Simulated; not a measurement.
Band-structure calculation, with input and output: AlGa2N2

AlGa2N2 (5 atoms in the cell), computed with DFT PBE, scalar-relativistic, plane waves, PAW, no spin polarisation.

The structure was made by a generator, so it may or may not be a known phase. Figures and captions count atoms from 1; the log counts them from 0 in places.

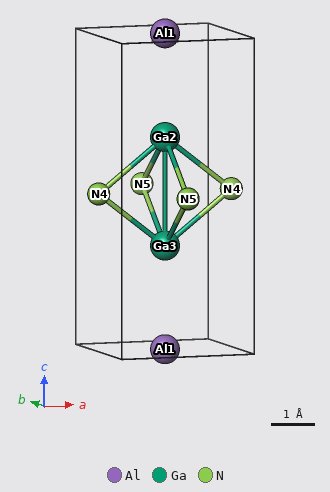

**Figure 1.** The structure (ball-and-stick view of the cell of the calculation, seen slightly off an axis; atoms are numbered from 1 in the order of the input). An atom can appear more than once, as a periodic image.

Input
```yaml
crystal:
  lattice:
    - [3.3245176136, 0.0, 0.0]
    - [0.0, 3.3245176136, 0.0]
    - [0.0, 0.0, 7.5266122578]
  atoms:
    - { symbol: Al, position: [0.5, 0.5, 0.0] }
    - { symbol: Ga, position: [0.5, 0.5, 0.6717823306] }
    - { symbol: Ga, position: [0.5, 0.5, 0.3282176694] }
    - { symbol: "N", position: [0.0, 0.5, 0.5] }
    - { symbol: "N", position: [0.5, 0.0, 0.5] }
basis:
  ecutwfc: 420
kpoints:
  mp_grid: { grid: [12, 12, 6] }
  band_path:
    path:
      - [[0.0, 0.0, 0.0], [0.0, 0.5, 0.0], [0.5, 0.5, 0.0], [0.0, 0.0, 0.0], [0.0, 0.0, 0.5], [0.0, 0.5, 0.5], [0.5, 0.5, 0.5], [0.0, 0.0, 0.5]]
      - [[0.0, 0.5, 0.0], [0.0, 0.5, 0.5]]
      - [[0.5, 0.5, 0.0], [0.5, 0.5, 0.5]]
    npoints: 14
hamiltonian:
  xc: pbe
scf:
  occupations: { method: gaussian, width: 0.1 }
  n_extra_bands: 12
output:
  forces: true
  stress: true
  eigenvalues: true
  populations: true
  dos: { projected: true, de: 0.02, nscf_kmesh: { grid: [15, 15, 8] } }
  bader: true
  write_density: true
  write_potential: true
  elf: true
  volumetric_format: npy
```

Hardware: 1 thread of Intel Xeon @ 2.50GHz (Skylake/Cascade Lake), 189 GiB of memory available, shared host.

Run as:
```bash
dft run input.yaml --threads 1 --pin off --max-ram 2560MiB --backend cpu --events-out ev --progress --plain --runs-dir out
```

Log
```
scf.n_extra_bands = 12 over 20 filled bands (N_el = 39.0): the run solves 32 bands
Engine: dft, x86_64-unknown-linux-gnu
Pseudopotentials: kind: paw
Pseudopotential: Al, paw, valence charge 3, recommended cutoff 420 eV (normal), Al.paw
Pseudopotential: Ga, paw, valence charge 13, recommended cutoff 420 eV (normal), Ga.paw
Pseudopotential: N, paw, valence charge 5, recommended cutoff 420 eV (normal), N.paw
Functional definition: PBE
  parameter kappa = 0.804
  parameter beta = 0.06672455060314922
  exchange = pbe_x(kappa = kappa, mu = beta*pi^2/3)
  correlation = pbe_c(beta = beta)
Crystal: 5 atoms, lattice volume = 83.187 Å³
Basis set: ecut = 420 eV, 1641 PW (Γ), exchange–correlation on 48×48×108 points (8 copies of the dense FFT grid, shifted against one another)
Bands: 32, of which v1, the nominal top of the filled ones, is band 20 counted from 1 (19 counted from 0)
Symmetry: 16 space group operations
Space group: P4/mmm (ITA 123), of the structure as read, at distance tolerance 4.4e-5 Å
k-points: 112 of 864
Non-local potential: Al, projectors of the file, l = 0: 2, l = 1: 2, l = 2: 1
Non-local potential: Ga, projectors of the file, l = 0: 2, l = 1: 2, l = 2: 3, l = 3: 1
Non-local potential: N, projectors of the file, l = 0: 2, l = 1: 2, l = 2: 1
PAW form: soft (Blöchl's): semilocal exchange-correlation on the pseudo side does not see the compensation charge
PAW one-centre angular grid: Al, 110 points (default); XC on 64 Gauss nodes
PAW one-centre angular grid: Ga, 590 points (default); XC on 64 Gauss nodes
PAW one-centre angular grid: N, 110 points (default); XC on 64 Gauss nodes
Initial density: superposition of atomic densities (neutral atoms: chi_scale 0, normalization atom), corrected by the library's trained network
Initial wavefunctions: pseudopotential atomic-orbital guess
Functional: x = pbe(κ = 0.804, μ = 0.2195149727645171), c = pbe(β = 0.06672455060314922)
SCF iter   1: F=—  HF=-8866.651045 eV  |F-HF|=—  |Δ(HF+E_count)|=         —  Δρ=6.08e-3  dr2=1.97e-2  ethr=1.77e-3  ⟨swp⟩=5.1  Hψ=14783  notcnv=0  defer=78
preconditioner: auto → LDOS  [metal: Δε(μ)=0.030 eV  Ē_g=16.645 eV  σ=0.100 eV  W_gap=0.17  n_scr=16 (ndim 8)  ℏωp=25.4 eV  f_vac=0.012  D(μ)=2.32/eV (n_scr^D=16)  β→1.0]
SCF iter   2: F=—  HF=-8866.648737 eV  |F-HF|=—  |Δ(HF+E_count)|=   2.31e-3  Δρ=2.51e-3  dr2=1.51e-2  ethr=5.05e-5  ⟨swp⟩=2.0  Hψ=5424  notcnv=0  defer=267
SCF iter   3: F=—  HF=-8866.647702 eV  |F-HF|=—  |Δ(HF+E_count)|=   1.03e-3  Δρ=4.49e-4  dr2=5.89e-4  ethr=3.88e-5  ⟨swp⟩=1.0  Hψ=2942  notcnv=0  defer=267
SCF iter   4: F=—  HF=-8866.647749 eV  |F-HF|=—  |Δ(HF+E_count)|=   4.71e-5  Δρ=3.79e-4  dr2=9.33e-5  ethr=1.51e-6  ⟨swp⟩=2.0  Hψ=4859  notcnv=0  defer=267
SCF iter   5: F=—  HF=-8866.647669 eV  |F-HF|=—  |Δ(HF+E_count)|=   8.04e-5  Δρ=8.62e-5  dr2=6.01e-6  ethr=2.39e-7  ⟨swp⟩=2.0  Hψ=4937  notcnv=0  defer=267
SCF iter   6: F=—  HF=-8866.647752 eV  |F-HF|=—  |Δ(HF+E_count)|=   8.30e-5  Δρ=2.48e-5  dr2=6.81e-7  ethr=1.54e-8  ⟨swp⟩=2.0  Hψ=4899  notcnv=0  defer=267
SCF iter   7: F=-8866.647752 eV  HF=-8866.647752 eV  |F-HF|=2.62e-8  |Δ(HF+E_count)|=   2.02e-7  Δρ=6.42e-6  dr2=2.30e-8  ethr=2.56e-10  ⟨swp⟩=12.5  Hψ=24727  notcnv=0
SCF 1 converged in 7 iterations: F = -8866.647752 eV  dr2 = 2.30e-8
  greatest PAW one-centre occupation: 0.996 electrons in one spin orbital (limit 2), on the Ga atom at site 2 (counted from 0), in its partial waves of l = 2
```

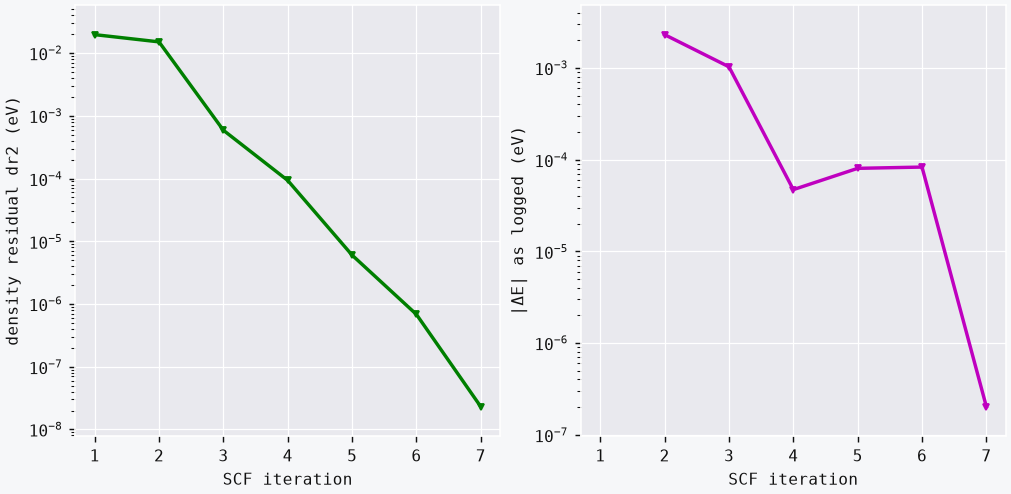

**Figure 2.** Convergence of the self-consistent field: density residual dr2 and size of the energy change against the SCF iteration. The residual falls at every step.

```
NSCF: frozen V_eff on 129 k-points
NSCF: frozen V_eff on 180 k-points
SCF converged after 7 iterations
Free energy (F): -8866.647752 eV
Harris-Foulkes:  -8866.647752 eV  (|F-HF|=2.62e-8)
Internal energy: -8866.635893 eV  (E = F + TS)
E sigma→0 (E₀):  -8866.641823 eV
Entropy (-TS):   -0.011859 eV (-2.372 meV/atom)
Fermi energy:    6.528895 eV
--- Per-component energies (eV) ---
  E_band       = -154.107159
  E_kinetic    = 501.702716
  E_local      = -6384.916902  (includes V_loc(G=0)·N_el)
  E_nonlocal   = 957.813922
  E_hartree    = 2965.602309
  E_xc         = -292.335008
  E_vxc        = -290.222368  (∫ρ·V_xc dr)
  E_paw        = -4702.009694  (= ΣΔE_a)
  E_vpaw       = -869.687953  (= ΣTr[D̂ρ^β])
  E_aug_tail   = -0.000169  (compensation charges beyond the density's cutoff)
  E_ewald      = -1912.493066
  E_smearing   = -0.011859  (= −TS)
  E_closure    = -0.000000  (closes the sum)
  Σ components = -8866.647752   (vs F -8866.647752, Δ=0.00e0)
--- Forces (eV/Å), atoms counted from 1 ---
  atom   1  Al     0.00000000     0.00000000     0.00000000
  atom   2  Ga     0.00000000     0.00000000    -0.00756493
  atom   3  Ga     0.00000000     0.00000000     0.00756493
  atom   4  N      0.00000000     0.00000000     0.00000000
  atom   5  N      0.00000000    -0.00000000     0.00000000
  max |Σ_I F_I| component: 8.48e-30 eV/Å
--- Stress (GPa, compression-positive) ---
       -0.017889       0.000000       0.000000
        0.000000      -0.017889       0.000000
        0.000000       0.000000      -0.015610
  P = ⅓ Tr σ = -0.0171 GPa (-0.171 kbar)
--- Band table (eV; the first three rows and the last of 112) ---
  k-point 0: bands = ["-10.7337", "-8.6536", "-8.3755", "-8.3755", "-8.3720", "-8.3113", "-8.1214", "-8.1121", "-8.1012", "-8.0965", "-8.0965", "-4.2745", "-1.7020", "-0.7775", "1.9602", "1.9602", "4.3733", "5.7087", "5.8050", "7.7418", "7.7418", "11.0880", "11.8886", "11.8886", "12.5155", "12.5155", "13.3417", "14.0371", "14.2160", "16.4387", "17.4692", "17.4692"]
  k-point 1: bands = ["-10.7332", "-8.6536", "-8.3754", "-8.3754", "-8.3706", "-8.3114", "-8.1214", "-8.1137", "-8.1012", "-8.0966", "-8.0966", "-4.2744", "-1.9014", "-0.4011", "1.9608", "1.9608", "3.5976", "5.7082", "6.6159", "7.7419", "7.7419", "10.9120", "11.6209", "11.6209", "12.9623", "12.9623", "13.3666", "13.6222", "14.5784", "16.4660", "16.8833", "16.8833"]
  k-point 2: bands = ["-10.7322", "-8.6535", "-8.3754", "-8.3754", "-8.3677", "-8.3114", "-8.1214", "-8.1170", "-8.1012", "-8.0967", "-8.0967", "-4.2744", "-2.1427", "0.3632", "1.9617", "1.9617", "2.4576", "5.7074", "7.7422", "7.7422", "7.8173", "10.3731", "11.3467", "11.3467", "13.3146", "13.4185", "13.7697", "13.7697", "14.6858", "15.8189", "15.8189", "16.7984"]
  k-point 111: bands = ["-9.1957", "-9.1957", "-8.4565", "-8.2359", "-8.1696", "-8.1597", "-8.1597", "-8.1388", "-8.0870", "-8.0321", "-6.3449", "-6.3449", "-3.1334", "1.4791", "2.4882", "2.5782", "2.5782", "5.0339", "6.8177", "6.8177", "7.9921", "8.1809", "9.1477", "9.3528", "9.3528", "9.6940", "13.6056", "14.3744", "14.5845", "14.5845", "15.5435", "16.5653"]
--- Löwdin populations: 5 sites ---
  site symbol       q [e]
     0     Al      2.9501
     1     Ga     12.5096
     2     Ga     12.5096
     3      N      5.4577
     4      N      5.4577
  spilling = 0.002953 (of n_electrons = 39.000000)
--- Bader charges: 5 sites ---
  site symbol  charge [e]  shift [e]
     0     Al      0.6965     0.0019
     1     Ga      0.6597     0.0034
     2     Ga      0.6597     0.0034
     3      N     -1.0080     0.0043
     4      N     -1.0080     0.0043
  estimated error of the sums over rays = 3.3e-4 e
```

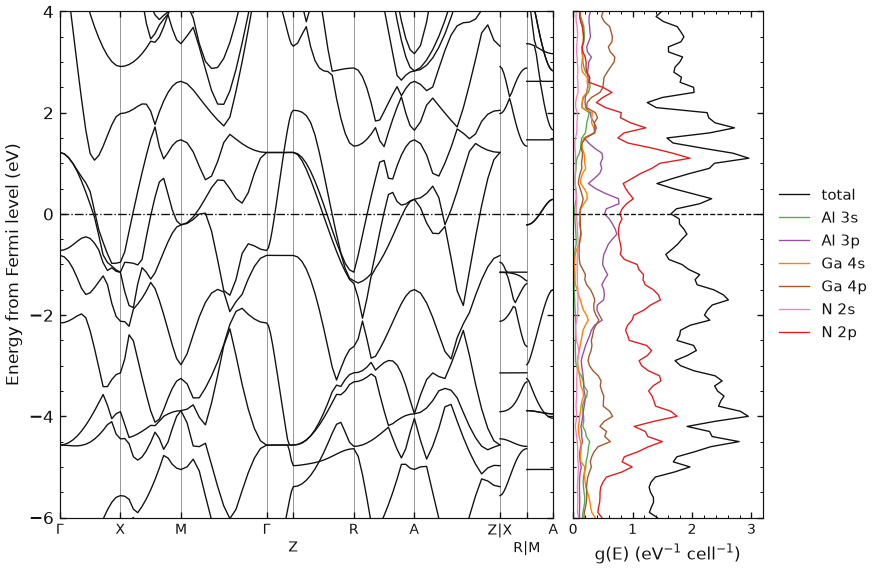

**Figure 3.** Band structure along Γ–X–M–Γ–Z–R–A–Z|X–R|M–A and density of states (projected on Löwdin-orthogonalised atomic shells), with energies from the Fermi level. Bands cross the Fermi level: a metal at this level of theory.

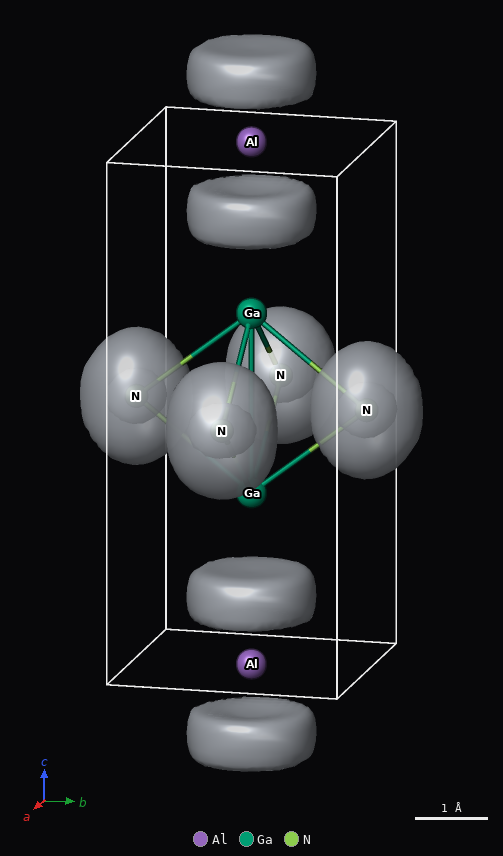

**Figure 4.** Isosurface of the ELF at 0.7 (grey), seen slightly off an axis. Core shells and regions of very low density are left out. Sticks mark near contacts. The outline is the cell set on symmetry axes. Values along some short contacts: Ga–N (2.11 Å): the ELF is about 0.35 at the midpoint (no shared pair; the contact is polar). Al–Ga (2.47 Å): the ELF peaks at about 0.95 between the atoms (localised, shared-pair bonding). In a PAW calculation such maps are meaningful between the atoms, not at the nuclei.

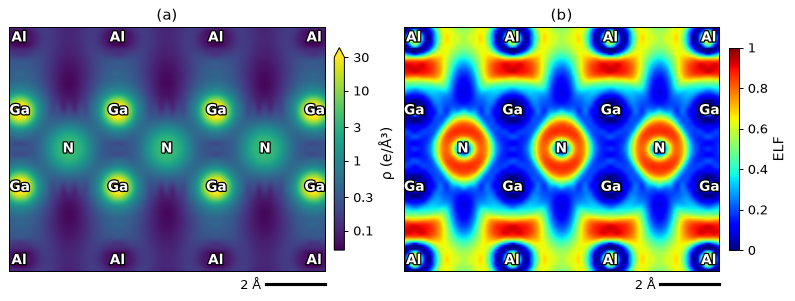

**Figure 5.** (a) valence pseudo-density; (b) electron localisation function on the (100) plane of the conventional cell. The section cuts through Al, Ga and N sites. Ga–N (2.11 Å): ρ at the midpoint is about 0.51 e/Å³; the ELF is about 0.35 at the midpoint; a polar contact without a shared pair, in a metal. Al–Ga (2.47 Å): ρ is about 0.41 e/Å³ halfway; the ELF peaks at about 0.95 between the atoms, which marks localised, shared-pair bonding. Ga–Ga (2.59 Å): the density is about 0.3 e/Å³ at the midpoint, with its minimum of 0.22 e/Å³ about 1.1 Å from Ga; the ELF is about 0.20 at the midpoint (no localised pair between them). Away from the nuclei the density in this plane falls to 0.06 e/Å³ at its lowest.

Summary

```tsv
quantity	value
outcome	converged
space group (tolerance 0.01 Å)	P4/mmm (123)
electrons treated	39
free energy	−8866.6478 eV
Fermi energy	6.529 eV
gap on the k-point mesh	none (metallic)
pressure	−0.02 GPa
largest force (length of the vector)	0.008 eV/Å
wall time	2.9 min
peak memory	0.59 GiB
```

Notes

The cell holds an odd number of electrons but the run has no spin polarisation.
